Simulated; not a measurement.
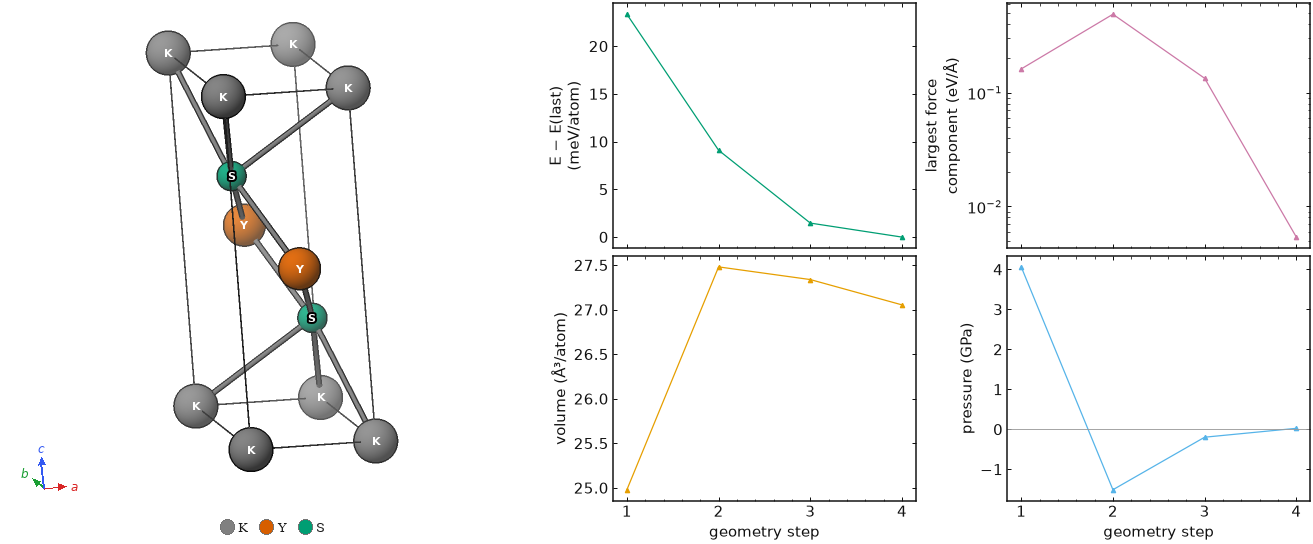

Beside the plot: the structure at the start.

History of a geometry optimisation. Atoms and cell relax. A closing SCF on a freshly chosen basis isn't drawn.

```
crystal:
  lattice:
    - [1.997348, 3.459506, 0.0]
    - [-1.997348, 3.459506, 0.0]
    - [-1.997348, 1.153165, 7.230057]
  atoms:
    - { symbol: K, position: [0.0, 0.0, 0.0] }
    - { symbol: "Y", position: [0.5, 0.0, 0.5] }
    - { symbol: S, position: [0.2345, 0.531, 0.7035] }
    - { symbol: S, position: [0.7655, 0.469, 0.2965] }
  symmetry: { tolerance: 0.0003 }
kpoints:
  mp_grid: { grid: [6, 6, 6], shift: [0, 0, 0] }
magnetization:
  spin_polarized: false
scf:
  occupations: { method: fermi_dirac }
hamiltonian:
  pseudopotentials: { kind: paw }
  xc: revpbe
basis:
  ecutwfc: 420
  ecutrho_ratio: 4
output:
  forces: true
  stress: true
  eigenvalues: true
relax:
  max_steps: 40
  cell: {}
```

Command:
```bash
dft run input.yaml --threads 1 --pin off --max-ram 2560MiB --backend cpu --events-out ev --progress --plain --runs-dir out
```

Question: How did the optimisation end?

Answer: The optimisation met its thresholds at geometry 4, counting the start as the first. The energy fell by about 23 meV/atom from the first step to the last. The largest force component goes from about 0.16 eV/Å at the start to 5 × 10⁻³ eV/Å at the end, with a peak of 0.49 eV/Å at step 2.

Question: What happens to the cell?

Answer: The volume grows from 25.0 to 27.1 Å³ per atom (+8 %), overshooting to 27.5 at step 2, as the pressure goes from 4.1 GPa to about 0 GPa. The start was compressed.

Cost: the run behind this (4 atoms in its input) needed 37 s on one thread of Intel Xeon Platinum 8259CL (Skylake/Cascade Lake). The host was shared, and the program was a development build.
